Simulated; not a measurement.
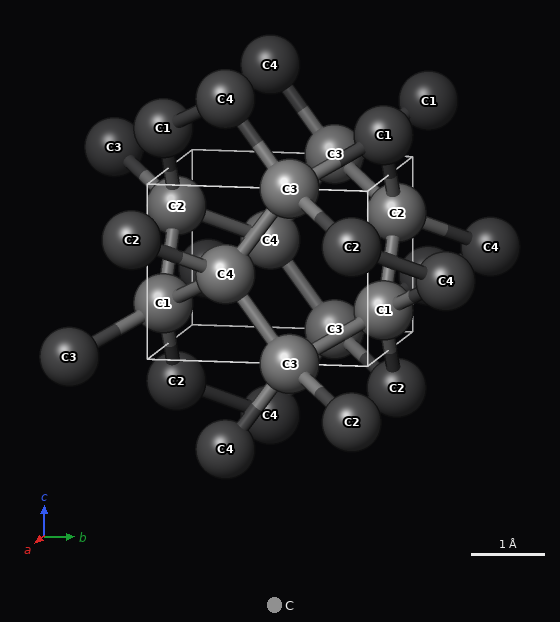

The starting structure (ball-and-stick view of the cell of the calculation, seen slightly off an axis; neighbours outside the cell are drawn fainter; atoms are numbered from 1 in the order of the input). Near neighbours in the crystal (not all of them lie inside the picture): C has 4 C at 1.52 to 1.67 Å.

Geometry relaxation, with input and output: C

C (P4₃22, 4 atoms in the cell), computed with DFT PBE, scalar-relativistic, plane waves, PAW, no spin polarisation.

The structure was made by a generator, so it may or may not be a known phase. Figures and captions count atoms from 1; the log counts them from 0 in places.

## Input
```yaml
crystal:
  lattice:
    - [3.1064386201, 0.0, 0.0]
    - [0.0, 3.1064386201, 0.0]
    - [0.0, 0.0, 2.451267498]
  atoms:
    - { symbol: C, position: [0.6457247016, 0.0, 0.25] }
    - { symbol: C, position: [0.3542752984, 0.0, 0.75] }
    - { symbol: C, position: [0.0, 0.6457247016, 0.0] }
    - { symbol: C, position: [0.0, 0.3542752984, 0.5] }
basis:
  ecutwfc: 420
kpoints:
  mp_grid: { grid: [10, 10, 12] }
hamiltonian:
  xc: pbe
scf:
  occupations: { method: gaussian, width: 0.02 }
output:
  forces: true
  stress: true
  eigenvalues: true
  write_density: true
  write_potential: true
  elf: true
  volumetric_format: npy
relax:
  adjacent_minimum: "off"
  f_tol: 0.01
  max_steps: 80
  cell: { stress_tol: 0.05 }
```

Run on 1 thread of AMD EPYC (Zen 5), 16 GiB of memory available, shared host.

Launch command:
```bash
dft run input.yaml --threads 1 --pin off --max-ram 2560MiB --backend cpu --events-out ev --progress --plain --runs-dir out
```

## Output
```
Engine: dft, x86_64-unknown-linux-gnu
Pseudopotentials: kind: paw
Pseudopotential: C, paw, valence charge 4, recommended cutoff 420 eV (normal), C.paw
Functional definition: PBE
  parameter kappa = 0.804
  parameter beta = 0.06672455060314922
  exchange = pbe_x(kappa = kappa, mu = beta*pi^2/3)
  correlation = pbe_c(beta = beta)
Crystal: 4 atoms, lattice volume = 23.655 Å³
Basis set: ecut = 420 eV, 473 PW (Γ), exchange–correlation on 48×48×36 points (8 copies of the dense FFT grid, shifted against one another)
Bands: 12, of which v1, the nominal top of the filled ones, is band 8 counted from 1 (7 counted from 0)
Symmetry: 8 space group operations
Space group: P4322 (ITA 95), of the structure as read, at distance tolerance 2.9e-5 Å
k-points: 147 of 1200 (time reversal used)
Non-local potential: C, projectors of the file, l = 0: 2, l = 1: 2, l = 2: 1
PAW form: soft (Blöchl's): semilocal exchange-correlation on the pseudo side does not see the compensation charge
PAW one-centre angular grid: C, 110 points (default); XC on 64 Gauss nodes
Initial density: superposition of atomic densities (neutral atoms: chi_scale 0, normalization atom), corrected by the library's trained network
Initial wavefunctions: pseudopotential atomic-orbital guess
Functional: x = pbe(κ = 0.804, μ = 0.2195149727645171), c = pbe(β = 0.06672455060314922)
SCF iter   1: F=—  HF=-998.846967 eV  |F-HF|=—  |Δ(HF+E_count)|=         —  Δρ=1.15e-2  dr2=1.34e-2  ethr=1.77e-3  ⟨swp⟩=6.0  Hψ=10009  notcnv=0
preconditioner: auto → none  [insulator: Δε(μ)=1.084 eV  Ē_g=14.876 eV  σ=0.020 eV  W_gap=1.00  n_scr=4 (ndim 8)  ℏωp=30.5 eV  f_vac=0.000  D(μ)=0.00/eV (n_scr^D=0)  ε∞_Penn≈5.2]
SCF iter   2: F=—  HF=-998.844562 eV  |F-HF|=—  |Δ(HF+E_count)|=   2.40e-3  Δρ=5.32e-3  dr2=2.54e-3  ethr=8.35e-5  ⟨swp⟩=2.3  Hψ=3698  notcnv=0
SCF iter   3: F=—  HF=-998.844444 eV  |F-HF|=—  |Δ(HF+E_count)|=   1.19e-4  Δρ=5.00e-4  dr2=2.74e-5  ethr=1.59e-5  ⟨swp⟩=3.0  Hψ=3527  notcnv=0
SCF iter   4: F=—  HF=-998.844440 eV  |F-HF|=—  |Δ(HF+E_count)|=   4.12e-6  Δρ=1.24e-4  dr2=1.12e-6  ethr=1.71e-7  ⟨swp⟩=2.5  Hψ=2831  notcnv=0
iter 5 did not close the SCF: its close was put off for the readings that it lacked (scf_convergence_deferred on its scf_iter line)
SCF iter   5: F=-998.844440 eV  HF=-998.844440 eV  |F-HF|=1.31e-8  |Δ(HF+E_count)|=   6.80e-7  Δρ=1.37e-5  dr2=1.46e-8  ethr=6.98e-9  ⟨swp⟩=2.5  Hψ=2948  notcnv=0
SCF iter   6: F=-998.844440 eV  HF=-998.844440 eV  |F-HF|=3.92e-10  |Δ(HF+E_count)|=   1.47e-8  Δρ=1.96e-6  dr2=3.44e-10  ethr=9.12e-11  ⟨swp⟩=5.7  Hψ=9624  notcnv=0
SCF 1 converged in 6 iterations: F = -998.844440 eV  dr2 = 3.44e-10
  greatest PAW one-centre occupation: 0.646 electrons in one spin orbital (limit 2), on the C atom at site 3 (counted from 0), in its partial waves of l = 0
relax step   1: F+E_penalty+E_count = -998.84444037 eV  Δ(F+E_penalty+E_count) = +0.000e0 eV  max|allowed force component| = 5.073e-3 eV/Å  Δτ_max = 0.0000 Å  P = +0.083 GPa  Ω = 23.655 Å³  (6 SCF iters, dr2 threshold 1.00e-7 eV, accepted)
Crystal: 4 atoms, lattice volume = 23.656 Å³
Initial density: handed on by an earlier stage of this run
Initial wavefunctions: those handed on with the density
iter 1 solved again at ethr=2.16e-9 eV; its pass at ethr=3.10e-3 eV (dr2=3.46e-7 eV) is discarded
SCF iter   1: F=—  HF=-998.844436 eV  |F-HF|=—  |Δ(HF+E_count)|=         —  Δρ=5.03e-5  dr2=3.66e-7  ethr=2.16e-9  ⟨swp⟩=2.1  Hψ=13833  notcnv=0
preconditioner: auto → none  [insulator: Δε(μ)=1.064 eV  Ē_g=14.881 eV  σ=0.020 eV  W_gap=1.00  n_scr=4 (ndim 8)  ℏωp=30.5 eV  f_vac=0.000  D(μ)=0.00/eV (n_scr^D=0)  ε∞_Penn≈5.2]
iter 2 did not close the SCF: its close was put off for the readings that it lacked (scf_convergence_deferred on its scf_iter line)
SCF iter   2: F=-998.844434 eV  HF=-998.844434 eV  |F-HF|=1.83e-8  |Δ(HF+E_count)|=   1.94e-6  Δρ=2.00e-5  dr2=4.87e-8  ethr=2.16e-9  ⟨swp⟩=2.0  Hψ=2929  notcnv=0
iter 3 did not close the SCF: its close was put off for the readings that it lacked (scf_convergence_deferred on its scf_iter line)
SCF iter   3: F=-998.844434 eV  HF=-998.844434 eV  |F-HF|=2.24e-10  |Δ(HF+E_count)|=   1.19e-8  Δρ=2.23e-6  dr2=2.85e-10  ethr=3.04e-10  ⟨swp⟩=2.6  Hψ=2949  notcnv=0
iter 4 did not close the SCF: its close was put off for the readings that it lacked (scf_convergence_deferred on its scf_iter line)
SCF iter   4: F=-998.844434 eV  HF=-998.844434 eV  |F-HF|=2.48e-11  |Δ(HF+E_count)|=  2.32e-10  Δρ=6.69e-7  dr2=2.23e-11  ethr=1.78e-12  ⟨swp⟩=2.5  Hψ=2907  notcnv=0
iter 5 did not close the SCF: its close was put off for the readings that it lacked (scf_convergence_deferred on its scf_iter line)
SCF iter   5: F=-998.844434 eV  HF=-998.844434 eV  |F-HF|=2.27e-13  |Δ(HF+E_count)|=  2.66e-11  Δρ=1.66e-8  dr2=1.99e-14  ethr=1.00e-12  ⟨swp⟩=1.0  Hψ=1764  notcnv=0
SCF iter   6: F=-998.844434 eV  HF=-998.844434 eV  |F-HF|=2.27e-13  |Δ(HF+E_count)|=    0.00e0  Δρ=4.35e-9  dr2=1.13e-15  ethr=1.00e-12  ⟨swp⟩=3.5  Hψ=6489  notcnv=0
SCF 2 converged in 6 iterations: F = -998.844434 eV  dr2 = 1.13e-15
relax step   2: F+E_penalty+E_count = -998.84443430 eV  Δ(F+E_penalty+E_count) = +6.073e-6 eV  max|allowed force component| = 5.864e-3 eV/Å  Δτ_max = 0.0000 Å  P = +0.028 GPa  Ω = 23.656 Å³  energy of the carried Pulay correction = -9.304e-6 eV  (6 SCF iters, dr2 threshold 1.67e-7 eV, accepted)
Initial wavefunctions: pseudopotential atomic-orbital guess (no wavefunctions were taken with the density)
iter 1 solved again at ethr=7.52e-8 eV; its pass at ethr=3.10e-3 eV (dr2=1.20e-5 eV) is discarded
SCF iter   1: F=—  HF=-998.844446 eV  |F-HF|=—  |Δ(HF+E_count)|=         —  Δρ=3.20e-6  dr2=1.27e-10  ethr=7.52e-8  ⟨swp⟩=3.5  Hψ=15439  notcnv=0
eigensolver tolerance schedule: the retry pair's looser diagonalisation over-reported the residual by 94726.23 of it (diagonalisation noise at an unbounded share of the residual, at the tolerance the schedule requests for it); recorded, not acted on — ethr = c·dr2/N_el stays at c = 1.0e-1
preconditioner: auto → none  [insulator: Δε(μ)=1.065 eV  Ē_g=14.881 eV  σ=0.020 eV  W_gap=1.00  n_scr=4 (ndim 8)  ℏωp=30.5 eV  f_vac=0.000  D(μ)=0.00/eV (n_scr^D=0)  ε∞_Penn≈5.2]
SCF iter   2: F=—  HF=-998.844445 eV  |F-HF|=—  |Δ(HF+E_count)|=   1.18e-6  Δρ=1.68e-6  dr2=4.44e-11  ethr=1.00e-12  ⟨swp⟩=3.5  Hψ=3960  notcnv=0
iter 3 did not close the SCF: its close was put off for the readings that it lacked (scf_convergence_deferred on its scf_iter line)
SCF iter   3: F=-998.844445 eV  HF=-998.844445 eV  |F-HF|=1.59e-11  |Δ(HF+E_count)|=   1.77e-9  Δρ=2.17e-7  dr2=3.92e-12  ethr=1.00e-12  ⟨swp⟩=1.2  Hψ=1890  notcnv=0
iter 4 did not close the SCF: its close was put off for the readings that it lacked (scf_convergence_deferred on its scf_iter line)
SCF iter   4: F=-998.844445 eV  HF=-998.844445 eV  |F-HF|=3.41e-13  |Δ(HF+E_count)|=  1.69e-11  Δρ=7.76e-8  dr2=5.60e-13  ethr=1.00e-12  ⟨swp⟩=1.0  Hψ=1764  notcnv=0
iter 5 did not close the SCF: its close was put off for the readings that it lacked (scf_convergence_deferred on its scf_iter line)
SCF iter   5: F=-998.844445 eV  HF=-998.844445 eV  |F-HF|=1.14e-13  |Δ(HF+E_count)|=  2.27e-13  Δρ=3.87e-8  dr2=1.35e-13  ethr=1.00e-12  ⟨swp⟩=1.0  Hψ=1764  notcnv=0
iter 6 did not close the SCF: its close was put off for the readings that it lacked (scf_convergence_deferred on its scf_iter line)
SCF iter   6: F=-998.844445 eV  HF=-998.844445 eV  |F-HF|=1.14e-13  |Δ(HF+E_count)|=  1.14e-13  Δρ=7.29e-9  dr2=3.69e-15  ethr=1.00e-12  ⟨swp⟩=1.0  Hψ=1764  notcnv=0
SCF iter   7: F=-998.844445 eV  HF=-998.844445 eV  |F-HF|=2.27e-13  |Δ(HF+E_count)|=  2.27e-13  Δρ=3.02e-9  dr2=6.36e-16  ethr=1.00e-12  ⟨swp⟩=2.7  Hψ=5506  notcnv=0
SCF 3 converged in 7 iterations: F = -998.844445 eV  dr2 = 6.36e-16
relax step   3: F+E_penalty+E_count = -998.84444467 eV  Δ(F+E_penalty+E_count) = -1.037e-5 eV  max|allowed force component| = 5.876e-3 eV/Å  Δτ_max = 0.0000 Å  P = +0.029 GPa  Ω = 23.656 Å³  stress off target by 3.38e-2 GPa  SCF on the basis re-selected at this cell (its energy is not comparable with the rows above)  (7 SCF iters)
```

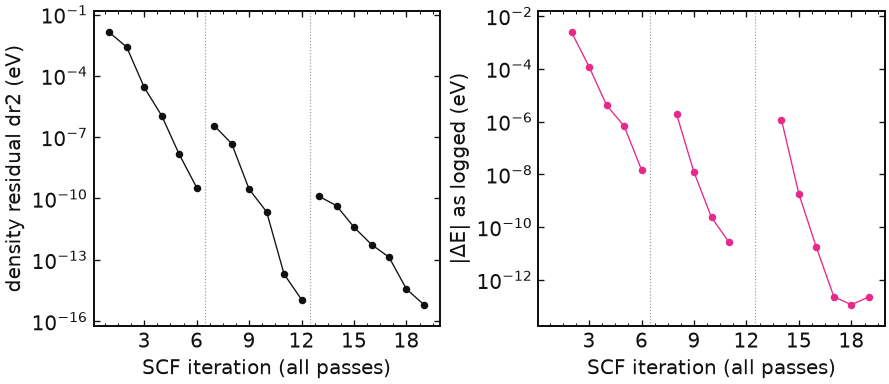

Convergence of the self-consistent field: density residual dr2 and size of the energy change against the SCF iteration. The dotted lines part the SCF passes of the relaxation: geometry steps, rejected trials and re-solves on a re-selected basis. The passes take 6, 6 and 7 iterations.

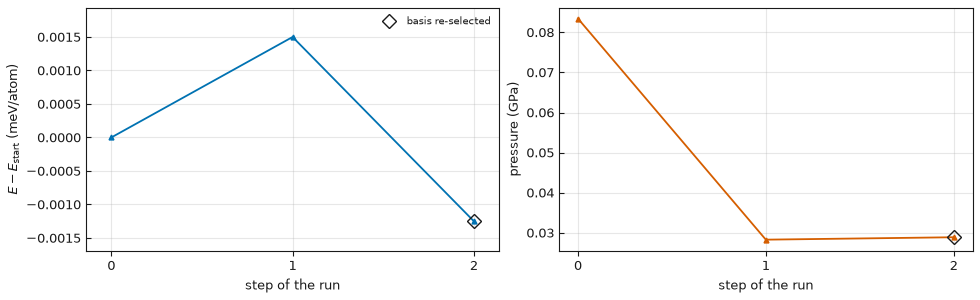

Progress of the relaxation, step by step (the first geometry is step 0 here and step 1 in the log). Over 1 geometry step the energy rises by next to nothing (0.0 meV per atom). Largest force component: 0.0051 eV/Å at the start, 0.0059 eV/Å at the end. Pressure: 0.08 GPa at the start and 0.03 GPa at the end. The atoms keep their places (all moves are under 0.005 Å). The cell stays as it was. The space group stays P4_322 (No. 95). A last SCF at the same geometry on a re-selected plane-wave basis shifts the energy by next to nothing (0.0 meV per atom). (Atoms are counted from 1 in the order of the input.)

```
basis re-selected at this cell: Δ(F+E_penalty+E_count) = -1.037e-5 eV, ΔP = +0.001 GPa vs the last step (what re-selecting the basis moved, of the pressure what is left beyond the Pulay correction that the steps carried, after the strain that the cell walked since its last selection, with what the two solves' SCF thresholds leave and, on support functions, any second-order correction that the steps lacked; it is no measure of the basis error at this ecutwfc). This SCF's stress stands 3.38e-2 GPa from its target on what of the cell is left free (relax.cell.stress_tol is 5.00e-2 GPa) and its largest allowed force component is 5.88e-3 eV/Å (relax.f_tol is 1.00e-2 eV/Å): within both
SCF converged after 7 iterations
Free energy (F): -998.844445 eV
Harris-Foulkes:  -998.844445 eV  (|F-HF|=2.27e-13)
Internal energy: -998.844445 eV  (E = F + TS)
E sigma→0 (E₀):  -998.844445 eV
Fermi energy:    14.183648 eV
--- Per-component energies (eV) ---
  E_band       = 65.460471
  E_kinetic    = 361.209778
  E_local      = -248.985291  (includes V_loc(G=0)·N_el)
  E_nonlocal   = 106.866579
  E_hartree    = 55.452020
  E_xc         = -192.907704
  E_vxc        = -239.381730  (∫ρ·V_xc dr)
  E_paw        = -395.709226  (= ΣΔE_a)
  E_vpaw       = -25.152930  (= ΣTr[D̂ρ^β])
  E_aug_tail   = 0.000024  (compensation charges beyond the density's cutoff)
  E_ewald      = -684.770625
  E_smearing   = -0.000000  (= −TS)
  E_closure    = 0.000000  (closes the sum)
  Σ components = -998.844445   (vs F -998.844445, Δ=0.00e0)
--- Forces (eV/Å), atoms counted from 1 ---
  atom   1  C      0.00587559    -0.00000000    -0.00000000
  atom   2  C     -0.00587559     0.00000000     0.00000000
  atom   3  C     -0.00000000     0.00587559     0.00000000
  atom   4  C      0.00000000    -0.00587559     0.00000000
  max |Σ_I F_I| component: 6.94e-16 eV/Å
--- Stress (GPa, compression-positive) ---
        0.033757       0.000000       0.000000
        0.000000       0.033757      -0.000000
        0.000000      -0.000000       0.019145
  P = ⅓ Tr σ = 0.0289 GPa (0.289 kbar)
--- Band table (eV; the first three rows and the last of 147) ---
  k-point 0: bands = ["-8.5319", "0.6985", "3.4954", "3.4954", "6.8048", "9.1680", "9.1680", "13.1523", "17.1370", "17.1370", "20.8456", "22.2322"]
  k-point 1: bands = ["-8.3950", "0.8038", "3.4171", "3.6873", "6.9071", "7.4599", "10.1453", "13.0458", "16.8739", "17.5531", "19.9800", "22.1479"]
  k-point 2: bands = ["-7.9850", "1.1183", "3.0746", "4.0625", "5.9227", "7.1945", "9.9992", "12.6821", "16.6904", "18.0339", "18.4359", "21.9286"]
  k-point 146: bands = ["0.5824", "0.5824", "0.8650", "0.8650", "2.2017", "2.2017", "7.9193", "7.9193", "20.5663", "20.5663", "20.7096", "20.7096"]
--- Relaxed structure (2 steps of the walk, 2 accepted, 1 SCFs on fresh bases) ---
  F+E_penalty+E_count = -998.84444467 eV   max|allowed force component| = 5.876e-3 eV/Å   (the final SCF, on the basis selected at the relaxed cell)
  cell:  # Å, volume = 23.6564 Å³
    - [3.106272287719972, 1.6282504466884568e-36, 0.0]
    - [1.6282504466884568e-36, 3.106272287719972, -1.0420802858806123e-34]
    - [0.0, -8.222977652149662e-35, 2.451709391563702]
  atoms:
    - { symbol: C, position: [0.6457219579217907, 0.0, 0.25] }
    - { symbol: C, position: [0.35427804207820907, 2.6727647100921956e-51, 0.7500000000000001] }
    - { symbol: C, position: [-1.3633505290809332e-22, 0.6457219579217907, -5.345529420184391e-51] }
    - { symbol: C, position: [-1.3633505290809332e-22, 0.35427804207820907, 0.5] }
```

## Trajectory as extended XYZ (Å, eV, eV/Å), 3 frames, from step=1 to step=3
```
4
Lattice="3.1064 0.0000 0.0000 0.0000 3.1064 0.0000 0.0000 0.0000 2.4513" Properties=species:S:1:pos:R:3:forces:R:3 step=1 energy=-998.84444 pressure_GPa=0.08
C     2.0059    0.0000    0.6128    0.0051   0.0000   0.0000
C     1.1005    0.0000    1.8385   -0.0051   0.0000   0.0000
C     0.0000    2.0059    0.0000    0.0000   0.0051   0.0000
C     0.0000    1.1005    1.2256    0.0000  -0.0051   0.0000
4
Lattice="3.1063 0.0000 0.0000 0.0000 3.1063 0.0000 0.0000 0.0000 2.4517" Properties=species:S:1:pos:R:3:forces:R:3 step=2 energy=-998.84443 pressure_GPa=0.03
C     2.0058    0.0000    0.6129    0.0059   0.0000   0.0000
C     1.1005    0.0000    1.8388   -0.0059   0.0000   0.0000
C     0.0000    2.0058    0.0000    0.0000   0.0059   0.0000
C     0.0000    1.1005    1.2259    0.0000  -0.0059   0.0000
4
Lattice="3.1063 0.0000 0.0000 0.0000 3.1063 0.0000 0.0000 0.0000 2.4517" Properties=species:S:1:pos:R:3:forces:R:3 step=3 energy=-998.84444 pressure_GPa=0.03
C     2.0058    0.0000    0.6129    0.0059   0.0000   0.0000
C     1.1005    0.0000    1.8388   -0.0059   0.0000   0.0000
C     0.0000    2.0058    0.0000    0.0000   0.0059   0.0000
C     0.0000    1.1005    1.2259    0.0000  -0.0059   0.0000
```

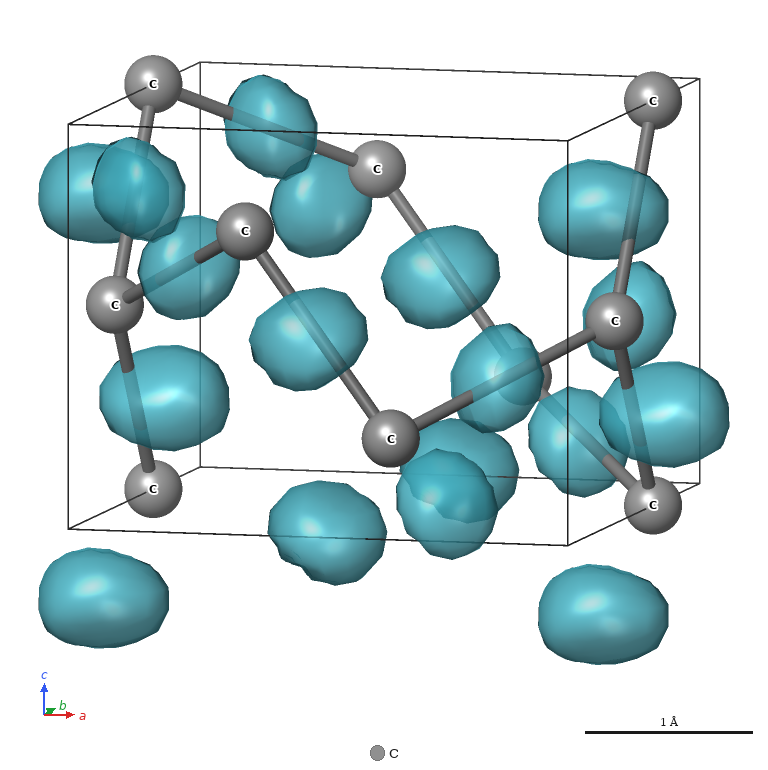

Isosurface of the ELF at 0.85 (cyan), seen slightly off an axis. Core shells and regions of very low density are left out. Sticks mark near contacts. The outline is the cell set on symmetry axes. Values along some short contacts: C–C (1.52 Å): the ELF peaks at about 0.95 between the atoms, which marks a shared electron pair. C–C (1.67 Å): the ELF peaks at about 0.90 between the atoms (localised, shared-pair bonding). In a PAW calculation such maps are meaningful between the atoms, not at the nuclei.

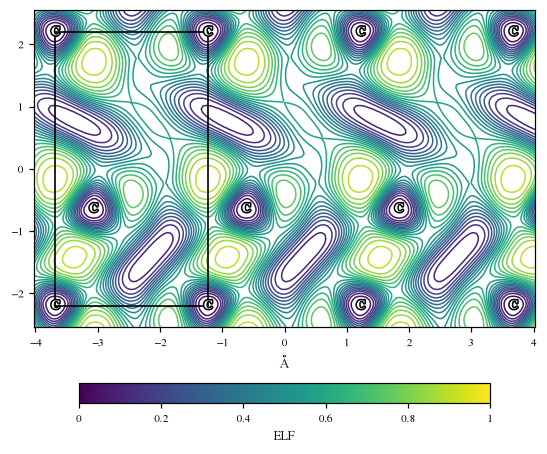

Electron localisation function on the (11̄0) plane of the conventional cell. Atoms in the plane: C.

## Results in brief

| quantity | value |
| --- | --- |
| outcome | converged |
| space group (tolerance 0.01 Å) | P4₃22 (95) |
| electrons treated | 16 |
| free energy | −998.8444 eV |
| Fermi energy | 14.184 eV |
| gap on the k-point mesh | 1.06 eV |
| pressure | 0.03 GPa |
| final volume | 23.66 Å³ |
| largest force (length of the vector) at the end | 0.006 eV/Å |
| final cell | a = 3.106 Å, b = 3.106 Å, c = 2.452 Å, α = 90.00°, β = 90.00°, γ = 90.00° |
| wall time | 4.7 s |
| peak memory | 0.41 GiB |
